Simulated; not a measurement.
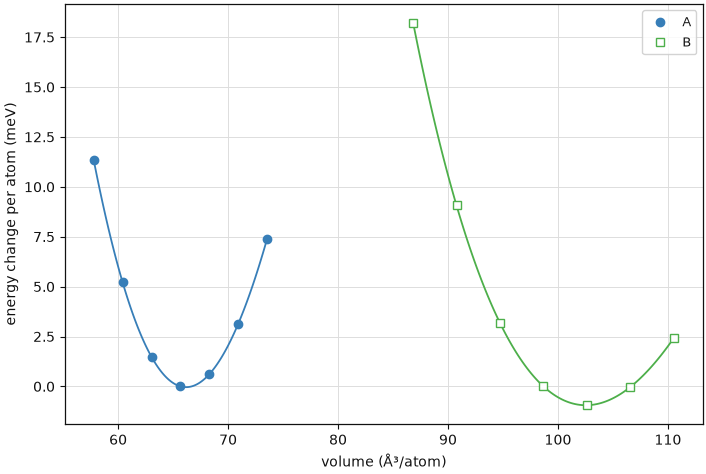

The figure compares two calculations of the energy against volume, each curve from its own zero. The first is for Yb, space group Fd-3m (No. 227).

The cell holds 2 atoms.

Method: plane-wave DFT, scalar-relativistic PAW made under PBE with cores redone for the functional, no dispersion; the given relaxed cell is scaled uniformly, energy at zero smearing counts from the unscaled cell, pressure at the given Fermi-Dirac smearing is positive in compression. Level: BLYP, no spin polarisation.

wave cutoff 420 eV; smearing width 0.1 eV; k mesh 7×7×7.

In the second, the level changes from BLYP to LDA, each curve being scaled from that level's own relaxed cell. The second calculation uses k mesh 8×8×8.

Which of A and B is the second calculation, and what did the change do?

Answer. A. The equilibrium volume falls from 102.54 to 66.18 Å³/atom (−35 %) and the bulk modulus rises from 1.95 to 3.16 GPa (+62 %). As usual, the local density approximation binds more tightly than this gradient-corrected functional.

V0 and the bulk modulus come from third-order Birch–Murnaghan fits.

Time and hardware: 14 timed runs behind this (inputs of 2 atoms) took 2.6 to 8 s of wall time each (median 4.2 s), on 2 threads of Arm Neoverse V1 (where recorded). Launch command of the longest: `dft run input.yaml --threads 2 --pin off --max-ram 5120MiB --backend cpu --events-out ev --progress --plain --runs-dir out`. Some hosts were shared, and the program was a development build.
